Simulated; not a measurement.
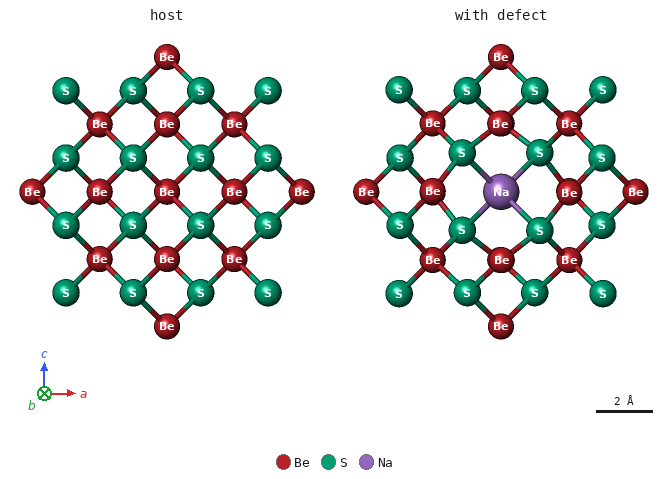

Left: perfect BeS. Right: the same region with one point defect, after relaxing the atoms in a supercell of 64 sites. The picture is a ball-and-stick view of the atoms within 5.4 Å of one point, in a slice 5.0 Å thick across the line of sight, seen along the b axis.

Computed with DFT, PBEsol, PAW, plane waves. Set-up: plane-wave cutoff 420 eV; k-point mesh 1 × 1 × 1; mesh shifted by (0.25, 0.25, 0.25); no spin polarisation. Fermi-Dirac smearing of 0.01 eV. A uniform background neutralises the charged cell. The axes drawn are those of the host's conventional cell.

What kind of defect was made?

Answer. A beryllium atom is replaced by sodium.

The charge state of the cell is −1.

What does the relaxation do around it?

Answer. In the host the Be atom has 4 S at 2.09 Å; the Na atom ends with 4 S at 2.41 to 2.42 Å. Of the host's atoms, a sulfur atom moves furthest from its site, by 0.32 Å.

Limits of the set-up: the cell is charged, on a uniform background, and energies carry no finite-size correction.

Cost: a run of the PBEsol relaxation behind this (64 atoms in its input) needed 3.2 s on one NVIDIA GB200 GPU, with 8 threads of Arm Neoverse V2. The machine was shared, and the program was a development build.
